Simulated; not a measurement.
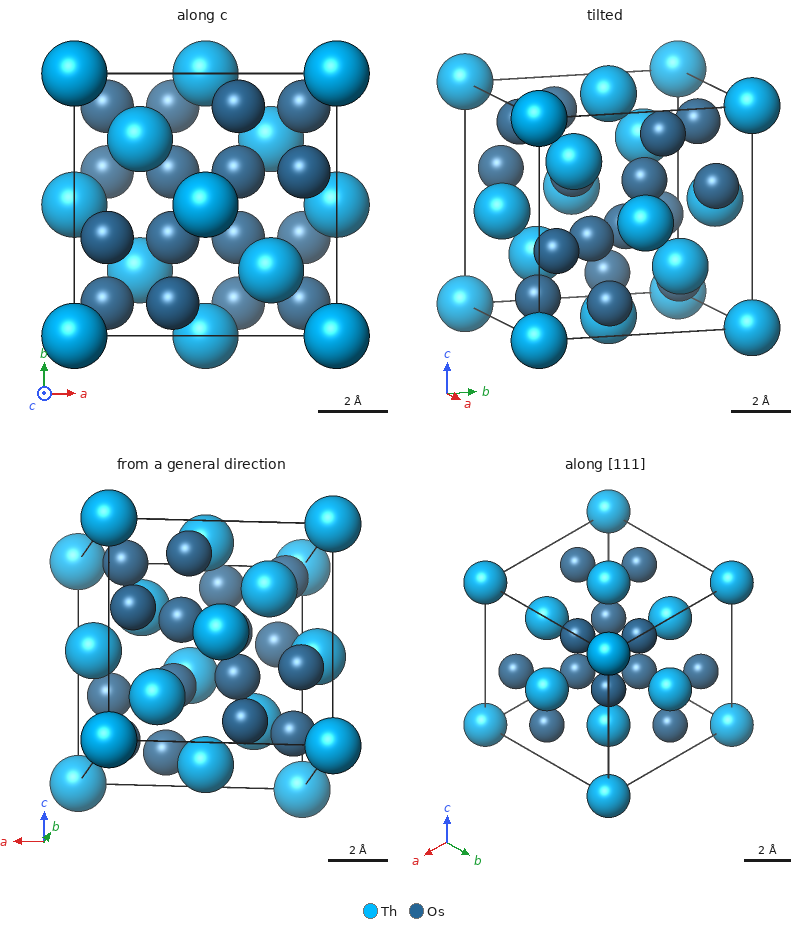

View along the c axis, slightly off an axis, from a general direction and along [111], drawn as a spheres-only model. The lines enclose the conventional unit cell; boundary atoms appear with their images.

Cell dimensions are a = 7.671 Å, b = 7.671 Å, c = 7.671 Å, α = 90.00°, β = 90.00°, γ = 90.00°.

What is the formula unit?

Answer. ThOs2. The cell holds 8 Th, 16 Os, counting shared atoms by their share.

Which of the Bravais lattices applies?

Answer. Face-centred cubic.

Determine the space group.

Answer. Fd-3m (No. 227), with Th on 8a and Os on 16d.

To which structure type does it belong?

Answer. Cubic Laves phase (C15, MgCu₂ type).

Provenance: a structure type known for this compound. The cell was then strained or its atoms displaced on purpose. It was the input of a calculation with the program.

At this level of theory the cell isn't at rest (compressed, at 4 GPa), so its distances can differ from those at equilibrium, the more so the softer the solid.

Time and hardware: the PBE single point behind this (6 atoms in its input) needed 3 s (wall time) on 4 threads of Arm Neoverse V1, with a peak memory of 0.55 GiB. The host was shared, and the program was a development build.
